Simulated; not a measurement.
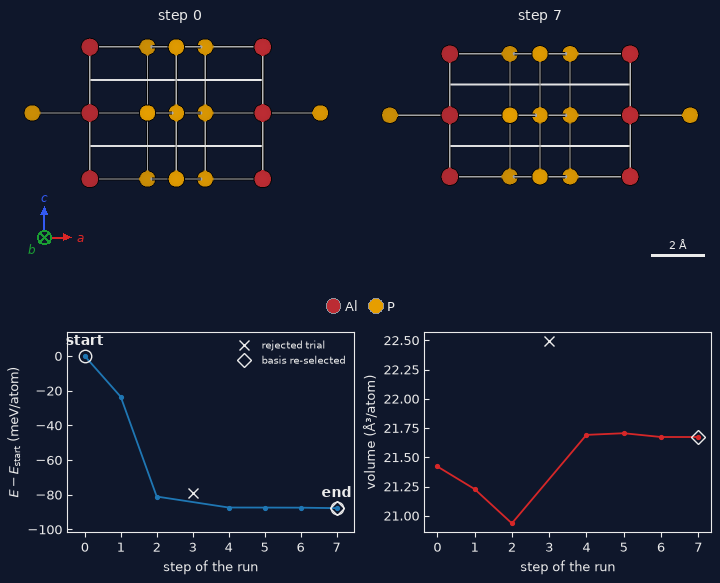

First and last geometry of a relaxation of a crystal of AlP5 (a generated structure, set up in P6/mmm) (coarse preliminary run), with the history of the run. Style: ball-and-stick. Shown: the cell of the calculation, along the b axis.

Computed with DFT PBE, scalar-relativistic, plane waves, PAW. Settings: plane-wave cutoff 420 eV; k-point mesh 3 × 3 × 6; occupations gaussian; smearing width 0.1 eV; no spin polarisation; cell and atoms relaxed; force threshold 0.04 eV/Å; at most 70 steps.

### Read the history and describe the run.

It converged. The energy falls by 87.7 meV per atom in 5 accepted moves (7 points after the start). All forces vanish by symmetry, so only the cell relaxes. Pressure: −0.52 GPa at the start and 0.01 GPa at the end. The line search rejected the trial step at point 3 of the run, counted from 0. At 1 point the geometry stayed and the basis and grid were re-selected for the new cell (energy shift of 0.3 meV per atom at most each time). No atom moves by more than 0.005 Å relative to the cell. The drawn cell changes as follows: a = b 7.656 → 7.982 Å (+4.2 %), c 2.532 → 2.357 Å (−6.9 %); the volume changes by +1.2 %. Among the contacts that change: P–P 2.532 → 2.357 Å, Al–Al 2.532 → 2.357 Å, P–P 2.210 → 2.304 Å. The space group stays P6/mmm (No. 191).

```json
{"step": "0", "E − E(0), meV/atom": "0.00", "pressure, GPa": "-0.52", "volume, Å³/atom": "21.422", "note": ""}
{"step": "1", "E − E(0), meV/atom": "-23.49", "pressure, GPa": "0.01", "volume, Å³/atom": "21.228", "note": ""}
{"step": "2", "E − E(0), meV/atom": "-81.00", "pressure, GPa": "2.08", "volume, Å³/atom": "20.935", "note": ""}
{"step": "3", "E − E(0), meV/atom": "-79.15", "pressure, GPa": "-1.83", "volume, Å³/atom": "22.496", "note": "rejected"}
{"step": "4", "E − E(0), meV/atom": "-87.32", "pressure, GPa": "0.01", "volume, Å³/atom": "21.692", "note": ""}
{"step": "5", "E − E(0), meV/atom": "-87.36", "pressure, GPa": "-0.17", "volume, Å³/atom": "21.706", "note": ""}
{"step": "6", "E − E(0), meV/atom": "-87.41", "pressure, GPa": "-0.01", "volume, Å³/atom": "21.674", "note": ""}
{"step": "7", "E − E(0), meV/atom": "-87.68", "pressure, GPa": "0.01", "volume, Å³/atom": "21.674", "note": "same geometry, new basis"}
```

Limits of the set-up: the k-point mesh may be coarse for a cell with partly filled bands.

Time and hardware: the PBE cell relaxation behind this (6 atoms in its input) took 86 s (wall time) on one thread of Intel Xeon at 2.5 GHz (Skylake/Cascade Lake), with a peak memory of 0.38 GiB. Command: `dft run input.yaml --threads 1 --pin off --max-ram 2560MiB --backend cpu --events-out ev --progress --plain --runs-dir out`. The host was shared, so the time is rough. The program was a development build.
